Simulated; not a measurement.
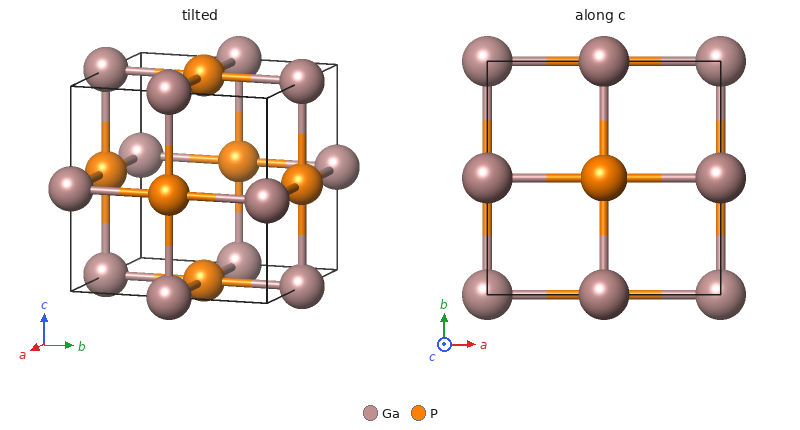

A ball-and-stick rendering, viewed slightly off an axis and along the c axis. Atoms at the boundary of the conventional unit cell (the box) are drawn once for each face, edge or corner they touch. Cell: a = 4.94 Å, b = 4.94 Å, c = 4.94 Å, α = 90.00°, β = 90.00°, γ = 90.00°.

The cell started as a structure type filled with these elements by a generator (whether the compound takes this form wasn't checked). Earlier steps of the study may have refined or changed the cell and positions. It went into a calculation with the program.

Question: What structure is drawn here?

Answer: The stoichiometry is GaP. It is primitive cubic, space group Pm-3m (No. 221). Content of the cell: 3 Ga, 3 P (Z = 3). Ga is linked to four P in a square planar arrangement at about 2.5 Å. P is coordinated by four Ga in a square planar arrangement at about 2.5 Å. The bonds build a three-dimensional framework.

Level of theory and settings: DFT PBE, scalar-relativistic, plane waves, PAW, an energy cutoff of 420 eV, an 8×8×8 sampling of the Brillouin zone, Gaussian smearing of 0.1 eV, no spin polarisation.

Question: Classify it as metallic or gapped, with the value.

Answer: A metal: bands cross the Fermi level.

Question: Give the Bader charge of each element.

Answer: Ga +0.57 e; P -0.57 e.

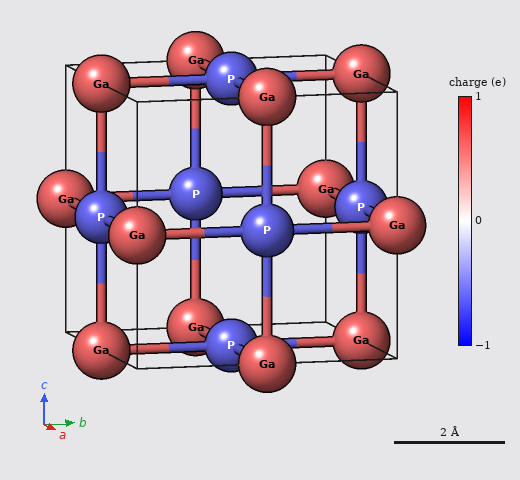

The atoms coloured by those charges. The run's cell of 6 atoms is drawn.

Question: Is this the optimised geometry for these settings?

Answer: Yes. All forces vanish to within 0.01 eV/Å. The pressure is 0.0 GPa, close to zero.

Timing: the PBE single point behind this (6 atoms in its input) took 86 s of wall time on one thread of Arm Neoverse V1, with a peak memory of 0.5 GiB. Launch command: `dft run input.yaml --threads 1 --pin off --max-ram 2048MiB --backend cpu --events-out ev --progress --plain --runs-dir out`. The host was shared with other jobs. The program was a development build.
